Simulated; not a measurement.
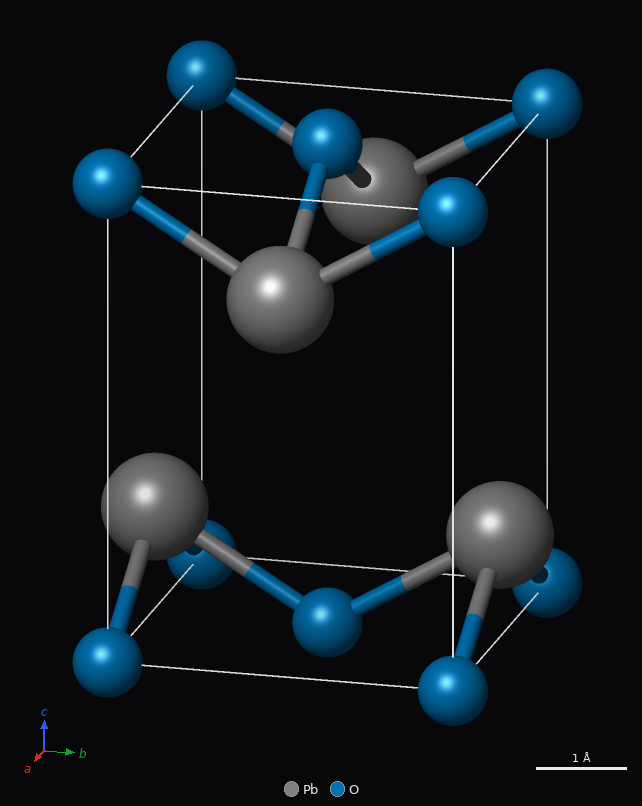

Crystal structure, ball-and-stick style, seen slightly off an axis. The unit cell is outlined; an atom on or near a face, edge or corner is repeated at each equivalent position.

Lattice: a = 4.06 Å, b = 3.98 Å, c = 5.60 Å, α = 90.00°, β = 90.00°, γ = 90.00°.

The bonds drawn are O–Pb up to 2.76 Å (cut-off distances).

Determine the stoichiometry.

Answer. PbO. The cell holds 2 Pb, 2 O, counting shared atoms by their share.

In how many dimensions do the bonds extend?

Answer. The contacts within bonding distance build PbO layers parallel to (001).

Its origin is a structure type known for this compound. The cell was then strained or its atoms displaced on purpose. It was run through an electronic-structure code as a DFT input.

A run of the PBE single point behind this (4 atoms in its input) took 6.3 s on 2 threads of Arm Neoverse V1, with a peak memory of 0.4 GiB. The host was shared, and the program was a development build.
